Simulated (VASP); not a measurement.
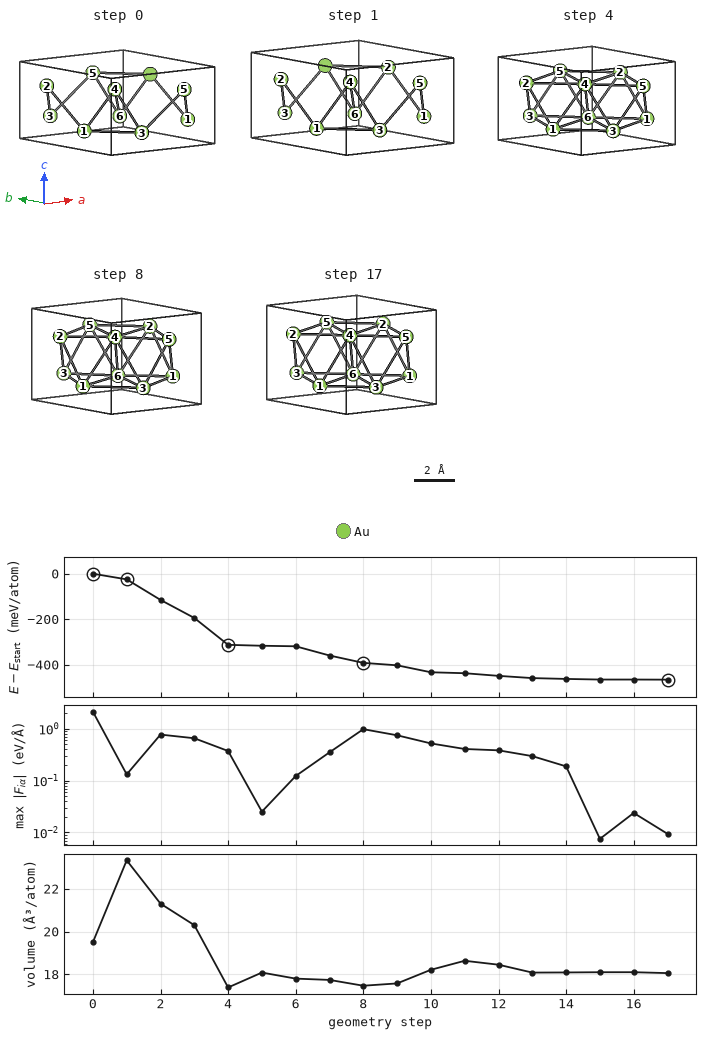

Frames of a relaxation of a crystal of Au (a generated structure, set up in P6_3/mcm), marked on the history of the run. Style: ball-and-stick. Shown: the cell of the calculation, from a free direction.

The run lets cell and atoms move.

Theory: VASP 6.6.1, Kohn-Sham DFT of a periodic cell, PBE, VASP PAW PBE potentials, recommended.

The input:
```
  PREC = Accurate
  ENCUT = 600
  EDIFF = 1E-7
  ISMEAR = 0
  SIGMA = 0.1
  LREAL = F
  LASPH = T
  NELM = 100
  ALGO = Fast
  ISIF = 3
  LWAVE = F
  LCHARG = F
  GGA = PE
  IBRION = 2
  NSW = 90
  EDIFFG = -0.04
```

Launched with:
```bash
cat potpaw_PBE.64/Au/POTCAR > POTCAR
mpirun -np 1 vasp_std > vasp.out
```

### What happens along the run?

The energy falls by 465 meV per atom in 17 geometry steps. Largest force component: 2.1 eV/Å at the start, 0.0094 eV/Å at the end. The pressure goes from 10.58 to 0.06 GPa. The largest moves relative to the cell, 0.19 Å, are those of Au1, Au2, Au3, Au4, Au5 and Au6. Au2 goes along −b. The drawn cell changes as follows: a = b 5.776 → 5.019 Å (−13.1 %), c 4.050 → 4.967 Å (+22.7 %); the volume changes by −7.4 %. Near-neighbour distances that change, for instance: Au1–Au3 3.542 → 2.898 Å, Au1–Au4 2.647 → 2.994 Å, Au1–Au2 3.115 → 2.996 Å, Au1–Au3 (another image) 2.953 → 2.896 Å. The space group (tolerance 0.01 Å) goes from P6_3/mcm (No. 193) to P6_3/mmc (No. 194). From step 0 to 1: Au atoms move most (0.11 Å), volume +19.6 %, energy −24.9 meV per atom. From step 1 to 4: Au atoms move most (0.14 Å), volume −25.5 %, energy −288 meV per atom. From step 4 to 8: Au atoms move most (0.08 Å), volume +0.5 %, energy −79.2 meV per atom. From step 8 to 17: Au atoms move most (0.12 Å), volume +3.4 %, energy −73.7 meV per atom.

Limits of the set-up: the k-point mesh may be coarse for a cell with partly filled bands.

The PBE cell relaxation behind this (6 atoms in its input) took 6.3 min on one MPI rank of Intel Xeon 6975P-C (Granite Rapids). The host was shared with other jobs.
